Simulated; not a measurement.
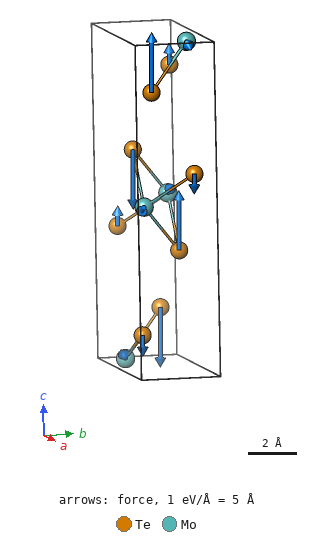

Starting geometry of a crystal of Te₂Mo (a generated structure, set up in P2_1/m) with the computed forces as blue arrows. The picture is a ball-and-stick view of the cell of the calculation, seen slightly off an axis.

Method: DFT, PBE, plane-wave PAW, default files, scalar-relativistic. (plane-wave cutoff 420 eV; k-point mesh 7 × 13 × 4; occupations fermi dirac; smearing width 0.05 eV; no spin polarisation; atoms relaxed in a fixed cell; force threshold 0.02 eV/Å; at most 60 steps)

### Is this structure relaxed? If not, where do the atoms go?

It isn't relaxed: the largest force vector, on Te atoms, is 0.52 eV/Å. The atoms end up moving mostly along the starting forces (cosine between the two patterns 0.96). The largest moves, 0.041 Å, are those of Te atoms. Largest moves by element: Te 0.041 Å, Mo 0.002 Å. The lattice vectors keep their values. Near-neighbour distances that change, for instance: Mo–Te 2.746 → 2.714 Å, Mo–Te 2.734 → 2.705 Å, Mo–Te 2.821 → 2.812 Å. The space group stays P2_1/m (No. 11). After 2 accepted moves (3 points after the start) the energy has fallen by 4.1 meV per atom. The largest force component goes from 0.52 to 0.01 eV/Å. The line search rejected the trial step at point 1 of the run, counted from 0.

The run behind this (12 atoms in its input) took 2 min on 4 threads of Intel Xeon Platinum 8375C (Ice Lake), with a peak memory of 3.2 GiB. The command was `dft run input.yaml --threads 4 --pin off --max-ram 8192MiB --backend cpu --events-out ev --progress --plain --runs-dir out`. The host was shared, so the time is rough. The program was a development build.
